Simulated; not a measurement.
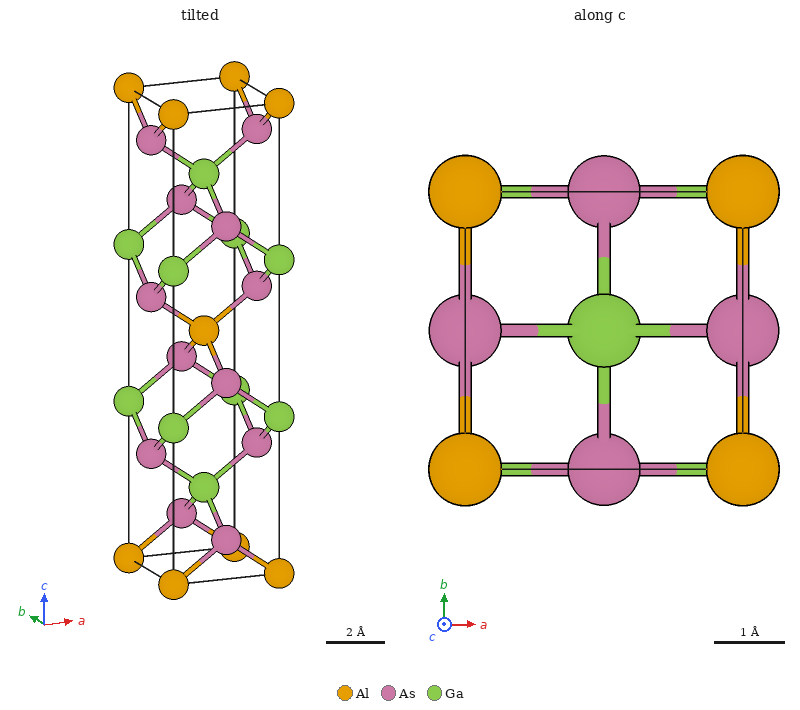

A ball-and-stick rendering, viewed slightly off an axis and along the c axis. The outline marks the conventional unit cell.

AlGa$_{2}$As$_{3}$, space group I-4m2 (No. 119), a = 4.012 Å, b = 4.012 Å, c = 17.002 Å, α = 90.00°, β = 90.00°, γ = 90.00°. It goes back to a structure type filled with these elements by a generator (whether the compound takes this form wasn't checked). Earlier steps of the study, as a rule a relaxation of our own, may have changed the cell and positions, so they can lie some per cent off the listed ones. A calculation with the program used it as input.

This one geometry was computed with an electronic-structure code (DFT, plane waves, PAW) at five levels of theory: r2SCAN, PBE with spin-orbit coupling, HSE06, PBE and PBE0. It was relaxed beforehand with r2SCAN.

Question: Which level gives the highest pressure at this volume, and what does that say about its equilibrium volume?

Answer: Highest: PBE with spin-orbit coupling (2.5 GPa) and PBE (2.5 GPa), which points to the largest equilibrium volume. Lowest, with the smallest volume: r2SCAN (0.0 GPa), HSE06 (0.5 GPa) and PBE0 (0.3 GPa). Levels within 0.5 GPa of each other can't be told apart.

Question: How does the band gap change with the level of theory?

Answer: PBE with spin-orbit coupling: a gap of 0.79 eV, direct; PBE: a gap of 0.89 eV, direct; r2SCAN: a gap of 1.38 eV, direct; HSE06: a gap of 1.75 eV, direct; PBE0: a gap of 2.33 eV, direct.

Question: Collect the results in a table.

Answer:
| level | cutoff (eV) | k-mesh of the run's cell | gap (eV) | pressure (GPa) |
| --- | --- | --- | --- | --- |
| r2SCAN | 500 | 10×10×10 | 1.38 | 0.0 |
| PBE with spin-orbit coupling | 420 | 10×10×10 | 0.79 | 2.5 |
| HSE06 | 420 | 6×6×6 | 1.75 | 0.5 |
| PBE | 420 | 10×10×10 | 0.89 | 2.5 |
| PBE0 | 420 | 6×6×6 | 2.33 | 0.3 |

Gaps are taken on the k-mesh, the band path or extra points of each run.

Run times: 5 timed runs behind this (inputs of 6 atoms) needed 26 s to 10 min of wall time each (median 2.6 min), on 4 threads of AMD EPYC 7R43 (Zen 3). For example: PBE band structure, 26 s; r2SCAN single point, 38 s; PBE0 single point, 10 min; HSE06 single point, 10 min. Launch command: `dft run input.yaml --threads 4 --pin off --max-ram 6451MiB --backend cpu --events-out ev --progress --plain --runs-dir out`. This isn't a like-for-like benchmark. The hosts were shared, and the program was a development build.
